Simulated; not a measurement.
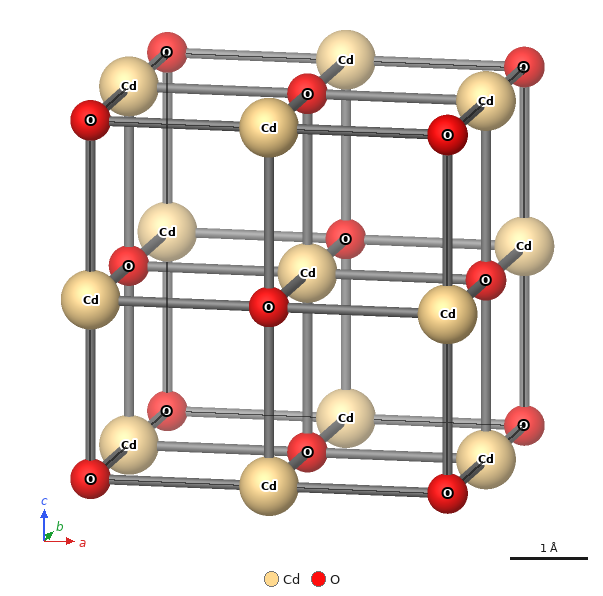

The crystal in a ball-and-stick representation, seen slightly off an axis. Atoms at the boundary of the conventional unit cell (the box) are drawn once for each face, edge or corner they touch. Cell: a = 4.77 Å, b = 4.77 Å, c = 4.77 Å, α = 90.00°, β = 90.00°, γ = 90.00°.

The cell started as a structure type filled with these elements by a generator (whether the compound takes this form wasn't checked). Earlier steps of the study may have refined or changed the cell and positions. An electronic-structure calculation with the program was run on it.

**Explain the picture.**

Its composition is CdO. The structure has Fm-3m (No. 225) symmetry and a face-centred cubic lattice. This arrangement goes by the name rock salt (NaCl type). The cell holds 8 atoms (4 Cd, 4 O), Z = 4. About every Cd there are six O in an octahedral arrangement at about 2.4 Å. O sits among six Cd in an octahedral arrangement at about 2.4 Å. The bonds build a three-dimensional framework.

Run with an electronic-structure code, DFT PBE, scalar-relativistic, plane waves, PAW and these settings: a plane-wave cutoff of 420 eV, k-points about 0.11 Å⁻¹ apart, Gaussian smearing of 0.1 eV, no spin polarisation.

**Metal or not?**

No gap: in this calculation bands cross the Fermi level.

**What net charge does each kind of atom have (Bader)?**

Cd +1.17 e; O -1.17 e.

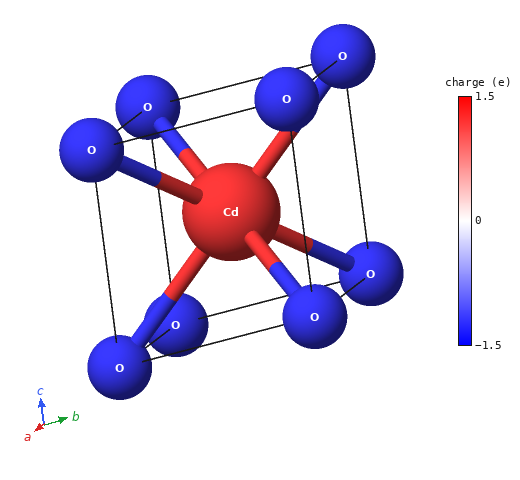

The atoms coloured by those charges. The run's cell of 2 atoms is drawn, so axes and origin can differ from the first picture.

**Does the calculation find this structure at rest?**

Yes. All forces vanish to within 0.01 eV/Å. The pressure is 0.0 GPa, close to zero.

Cost: the PBE single point behind this (2 atoms in its input) needed 13 s of wall time on one thread of Intel Xeon 6975P-C (Granite Rapids), with a peak memory of 0.44 GiB. Launch command: `dft run input.yaml --threads 1 --pin off --max-ram 2560MiB --backend cpu --events-out ev --progress --plain --runs-dir out`. The host was shared, so the time is rough. The program was a development build.
